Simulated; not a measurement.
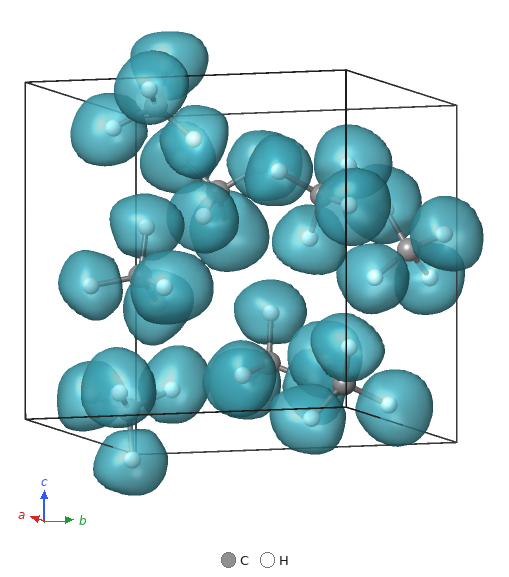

The picture shows: H4C (amorphous cell). Isosurface of the ELF at 0.75 (cyan), seen at an oblique angle. Only the valence region is drawn (cores and ρ < 0.01 e/Å³ removed). Sticks mark near contacts.

Method: DFT PBEsol, scalar-relativistic, plane waves, PAW.

In a PAW calculation such maps are meaningful between the atoms, not at the nuclei.

What do the ELF domains correspond to?

Answer. The ELF exceeds this value in 32 regions around hydrogen nuclei, counted in one cell of 40 atoms. Any copies at cell faces, edges or corners count once.

Values along some short contacts:
C–H (1.09 Å): the ELF climbs to about 1 towards the hydrogen, as it does in any bond to H (an ordinary covalent bond to hydrogen).

Cost: the PBEsol relaxation behind this (40 atoms in its input) took 26 s on one thread of Arm Neoverse V1, with a peak memory of 0.39 GiB. The host was shared with other jobs. The program was a development build.
